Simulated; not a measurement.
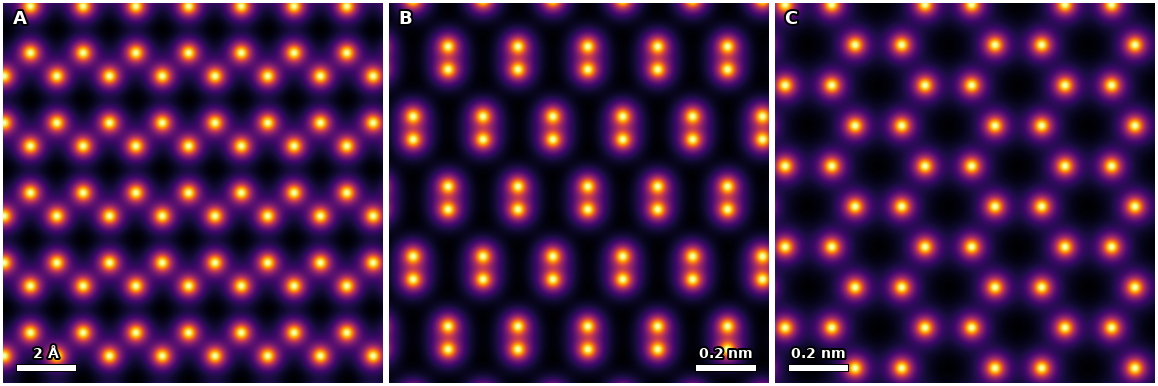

Three views of Pt (P6_3/mmc, No. 194) along different zone axes. Computed as the sum of neutral-atom potentials (tabulated electron scattering factors, B = 0.5 Å²) projected along the beam and smoothed by 0.25 Å; brighter is more positive. The display is stretched by a gamma of 0.7; percentages refer to the linear signal. Structure used: the geometry relaxed at fixed volume with DFT PBE, spin-orbit coupling, plane waves, PAW; the starting structure was generated, so it need not be a known form of this composition.

```cif
data_structure
_symmetry_space_group_name_H-M 'P6_3/mmc'
_symmetry_Int_Tables_number 194
_cell_length_a 2.7636
_cell_length_b 2.7636
_cell_length_c 4.7616
_cell_angle_alpha 90.000
_cell_angle_beta 90.000
_cell_angle_gamma 120.000
_cell_volume 31.49
loop_
_atom_site_label
_atom_site_type_symbol
_atom_site_symmetry_multiplicity
_atom_site_Wyckoff_symbol
_atom_site_fract_x
_atom_site_fract_y
_atom_site_fract_z
_atom_site_occupancy
Pt1 Pt 2 d 0.33333 0.66667 0.75000 1
```

### Match the panels to the zone axes [001], [101] and [201].

A is [201]: projected cell 1.80 × 2.56 Å, 111°, plane group c2mm. B is [101]: projected cell 2.39 × 2.68 Å, 117°, plane group c2mm. C is [001]: projected cell 2.76 × 2.76 Å, 120°, plane group p6mm.

The PBE fixed-volume relaxation with spin-orbit coupling behind this (2 atoms in its input) took 61 s of wall time on 4 threads (processor not recorded). The program was a development build.
